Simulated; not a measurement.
Here is a crystal structure:

```
Ga
1.0
     4.48252    0.00000    0.00000
     0.00000    7.66820    0.00000
     0.00000    0.00000    4.55839
Ga
8
Direct
  0.50000 0.15532 0.58258
  0.50000 0.84468 0.41742
  0.50000 0.65532 0.91742
  0.50000 0.34468 0.08258
  0.00000 0.65532 0.58258
  0.00000 0.34468 0.41742
  0.00000 0.15532 0.91742
  0.00000 0.84468 0.08258
```

> Summarise the structure in words.

The element is gallium. Space group: Cmce (No. 64). Lattice: base-centred orthorhombic. The cell holds eight atoms. With all contacts inside bonding distance counted, the coordination numbers are Ga 7.

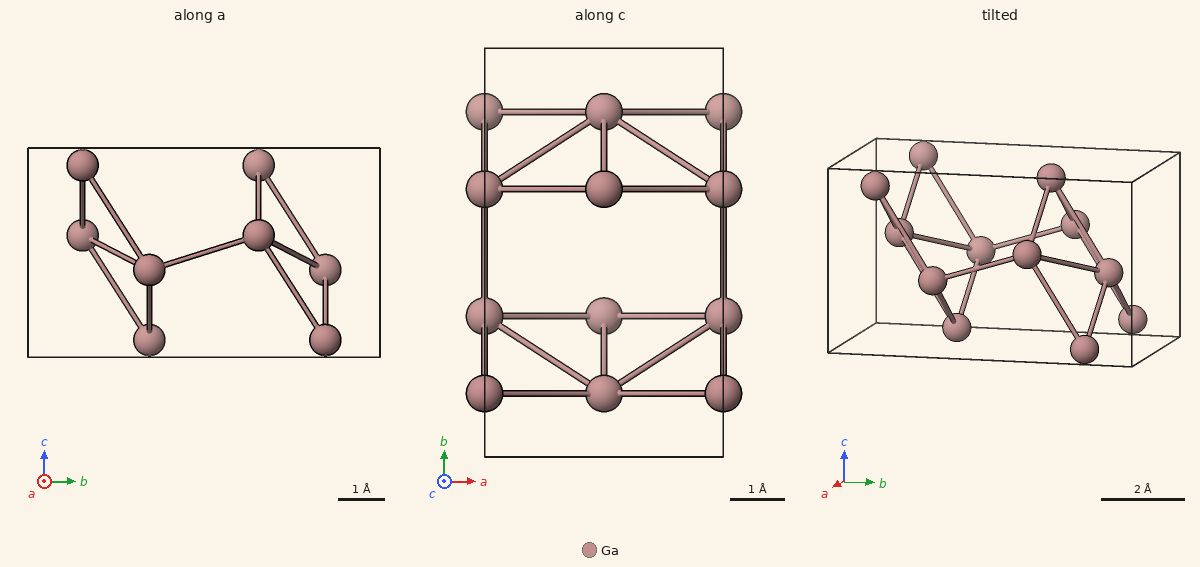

Crystal structure, ball-and-stick style, seen along the a axis, along the c axis and slightly off an axis. The edges of the conventional unit cell are marked.

The structure was taken from a structure type known for this element. The cell was then set to another volume. It was relaxed at fixed volume with the program, DFT HSE06, scalar-relativistic, plane waves, PAW.

The HSE06 fixed-volume relaxation behind this (4 atoms in its input) took 1.8 min of wall time on 4 threads (processor not recorded). The program was a development build.
